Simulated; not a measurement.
Given this structure, coordinates from a relaxation (final pressure about 3.1 GPa) with the program, DFT, PAW plane waves, lda, spin-orbit; the starting structure was generated, so it need not be a known form of this composition, written in its standard cell:

Space group R-3m:H (No. 166). a = 4.318 Å, b = 4.318 Å, c = 19.265 Å, α = 90.00°, β = 90.00°, γ = 120.00°
| atom | site | symmetry | x | y | z |
| --- | --- | --- | --- | --- | --- |
| Cs | 6c | 3m | 0.0000 | 0.0000 | 0.2400 |
| Pt | 3a | -3m | 0.0000 | 0.0000 | 0.0000 |

> Predict the [310] zone-axis pattern (200 kV, kinematic, B = 0.5 Å²).

The spots form an oblique net whose two shortest vectors correspond to d = 6.42 Å and 1.41 Å, 85.8° apart. They are 0 0 3 and 1 -3 1. The pattern has symmetry 2. The lattice centring (R) removes all reflections that break −h + k + l = 3n; reflections such as 1 -3 -11, 1 -3 -14 are allowed by the space group alone, but for these atoms absent or too weak to see.

Strongest reflections with d > 0.80 Å, one of each family (|F|² from tabulated Gaussian fits of the electron scattering factors, times a small damping for the curvature of the Ewald sphere):

```tsv
hkl	d (Å)	I (strongest = 100)
0 0 9	2.141	100
0 0 12	1.605	78
1 -3 4	1.356	73
1 -3 -8	1.219	49
0 0 6	3.211	31
1 -3 13	1.023	24
```

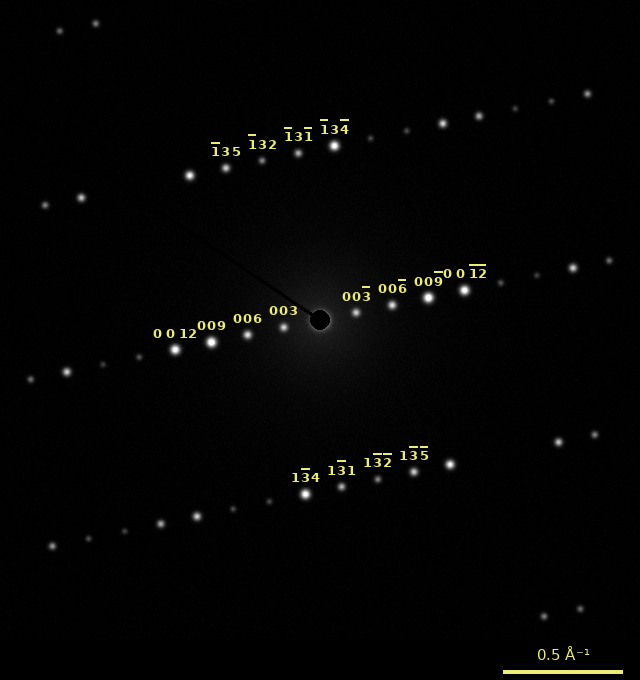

Calculated pattern, seen from the source side with [310] pointing towards the source.

Timing: the run behind this (3 atoms in its input) took 49 s of wall time on 2 threads (processor not recorded). The command was `dft run input.yaml --threads 2 --pin off --max-ram 3584MiB --backend cpu --events-out ev --progress --plain --runs-dir out`. The program was a development build.
